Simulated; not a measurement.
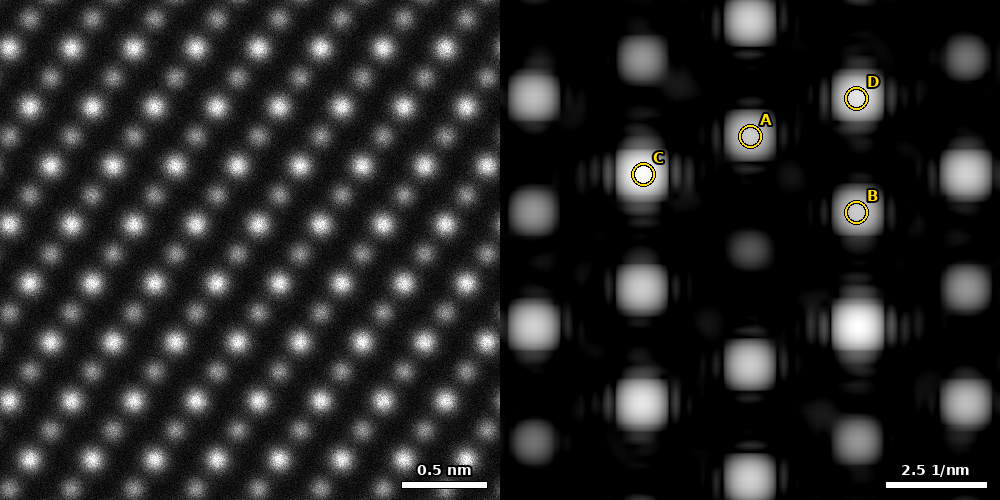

Integrated-DPC-like image of LaSe (Fm-3m, No. 225) along [110]. Simulated as the projected potential of neutral atoms (B = 0.3 Å²) blurred by a 0.79 Å probe, the thin-sample limit of integrated differential phase contrast. Shot noise was added. Structure used: the geometry relaxed with DFT, PAW plane waves, r2scan; the starting structure was generated, so it need not be a known form of this composition.

The right panel is the modulus of the image's Fourier transform on a logarithmic scale.

a = 6.107 Å, b = 6.107 Å, c = 6.107 Å, α = 90.00°, β = 90.00°, γ = 90.00°

Q: Index the marked spots and give their plane spacings (the zone axis points at the viewer; indices equivalent by symmetry, or all signs reversed, are as good).

A: (1 -1 -1), d = 3.53 Å; B: (1 -1 1), d = 3.53 Å; C: (0 0 -2), d = 3.05 Å; D: (2 -2 0), d = 2.16 Å. A and B enclose 71°, and every spot obeys the zone law hu + kv + lw = 0 for [110].

Cost: the run behind this (2 atoms in its input) took 15 s of wall time on 2 threads of Intel Xeon 6975P-C (Granite Rapids), with a peak memory of 0.59 GiB. The host was shared with other jobs. The program was a development build.
